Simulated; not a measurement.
**AlIn2As3: density, localisation and related maps**

```
Al In As
1.0
     4.25712    0.00000    0.00000
     0.00000    4.25712    0.00000
     0.00000    0.00000   18.12012
Al In As
2 4 6
Direct
  0.00000 0.00000 0.00000
  0.50000 0.50000 0.50000
  0.50000 0.50000 0.16248
  0.00000 0.00000 0.66248
  0.00000 0.00000 0.33752
  0.50000 0.50000 0.83752
  0.50000 0.00000 0.42600
  0.00000 0.50000 0.92600
  0.50000 0.00000 0.07400
  0.00000 0.50000 0.57400
  0.00000 0.50000 0.25000
  0.50000 0.00000 0.75000
```

Space group I-4m2; a structure generated by program, which may or may not match a known phase.

All numbers below come from DFT PBE, scalar-relativistic, plane waves, PAW.

In a PAW calculation such maps are meaningful between the atoms, not at the nuclei.

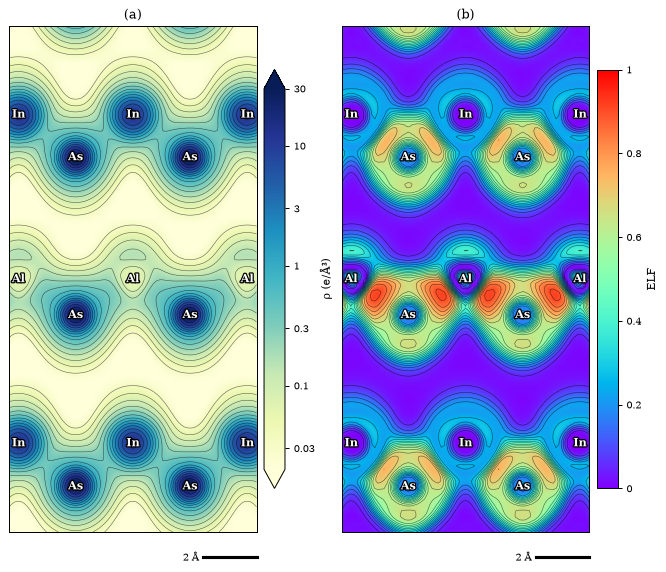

Figure 1. (a) valence charge density (pseudo); (b) electron localisation function on the (100) plane of the conventional cell.

Question: What does the map show?

Answer: The plane passes through Al, In and As nuclei. Al–As (2.52 Å): ρ at the midpoint is about 0.44 e/Å³; the ELF peaks at about 0.90 between the atoms, as expected for a covalent bond. In–As (2.66 Å): the density is about 0.39 e/Å³ at the midpoint; the ELF peaks at about 0.75 between the atoms; a shared electron pair. Between the atoms the lowest density in this plane is 0.01 e/Å³.

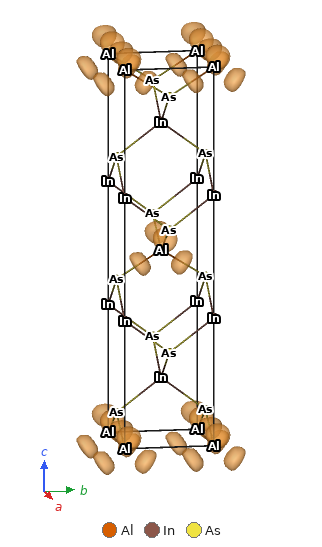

Figure 2. Isosurface of the electron localisation function at 0.8 (orange), seen slightly off an axis. Only the valence region is drawn (cores and ρ < 0.01 e/Å³ removed). Sticks mark near contacts.

Question: Identify the bonds, lone pairs and shells in this picture.

Answer: The surface consists of eight regions between bonded Al–As atoms (shared pairs), counted in one cell of 12 atoms. Any copies at cell faces, edges or corners count once. Profiles from the grid: In–As (2.65 Å): the ELF peaks at about 0.75 between the atoms (a covalent bond).

Question: Which way does charge flow, and how much by Bader's partition?

Answer: Electrons move from Al and In towards As. Bader charges: Al +1.90, In +0.74 and As −1.31 to −0.75 e.

Run time: the PBE single point behind this (6 atoms in its input) needed 1.8 min (wall time) on 4 threads of Intel Xeon Platinum 8259CL (Skylake/Cascade Lake), with a peak memory of 1.9 GiB. The command was `dft run input.yaml --threads 4 --pin off --max-ram 8192MiB --backend cpu --events-out ev --progress --plain --runs-dir out`. The host was shared, and the program was a development build.
